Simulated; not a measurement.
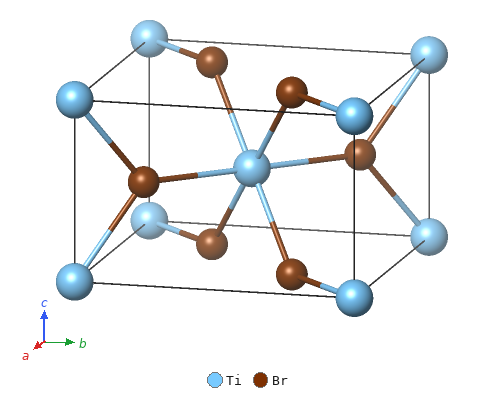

Structure drawing (ball-and-stick), viewed slightly off an axis. The frame is the conventional unit cell; atoms at its boundary are shown with their periodic copies. Cell: a = 6.39 Å, b = 6.39 Å, c = 4.12 Å, α = 90.00°, β = 90.00°, γ = 90.00°.

This is a generated cell, made by putting these elements into a known structure type (the compound may or may not exist in this form), not relaxed. An electronic-structure calculation with the program was run on it.

Question: What can be read from this drawing?

Answer: Its composition is TiBr2. The structure has P4_2/mnm (No. 136) symmetry and a primitive tetragonal lattice. Type of structure: rutile. Counting shared atoms by their share gives 2 Ti, 4 Br, or 6 atoms. Ti is linked to six Br in a distorted octahedral arrangement at about 2.7 to 2.8 Å. The coordination shell of Br holds three Ti at about 2.7 to 2.8 Å. The bonds build a three-dimensional framework.

Computational set-up: DFT, PAW plane waves, PBEsol, a kinetic-energy cutoff of 420 eV, k-point mesh 4×4×5, Gaussian smearing of 0.017 eV, spinor wavefunctions.

Question: Which atoms carry magnetic moments in this run, and how do they order?

Answer: The state reached is ferromagnetic. Sizes: Ti 1.5 μB; net moment 4.0 μB in the run's cell of 6 atoms.

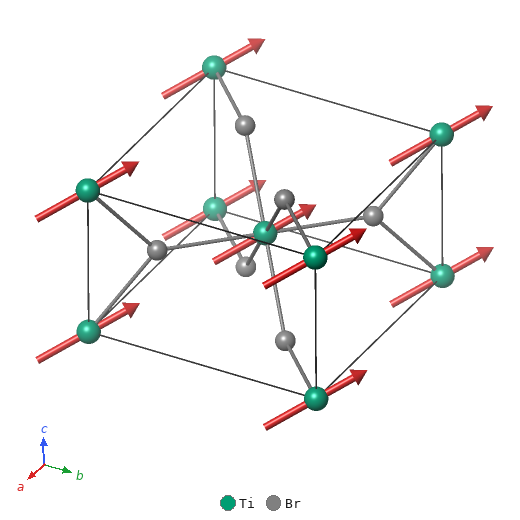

Site moments above 0.25 μB as arrows, small induced ones on non-metal atoms left out (red along the largest or up, blue against, purple across). The run's cell of 6 atoms is drawn.

Question: What is the electronic character?

Answer: No gap: in this calculation bands cross the Fermi level.

Question: State the Bader charges by element.

Answer: Ti +1.37 e; Br -0.69 e.

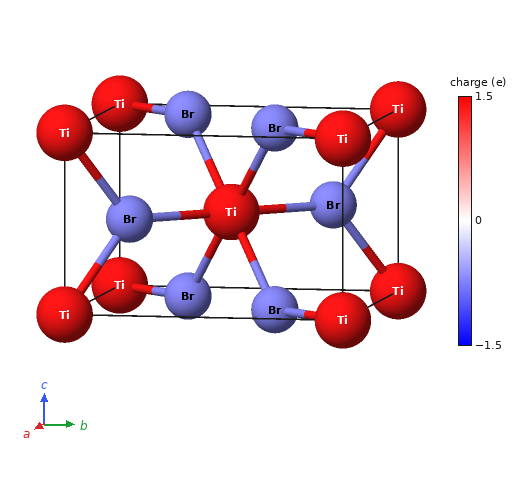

The atoms coloured by those charges. The run's cell of 6 atoms is drawn.

Question: Is the structure in equilibrium?

Answer: No. The largest force is 0.02 eV/Å. The pressure is -4.5 GPa, so the cell would contract.

Cost: the run behind this (6 atoms in its input) took 95 s of wall time on 2 threads (processor not recorded). The program was a development build.
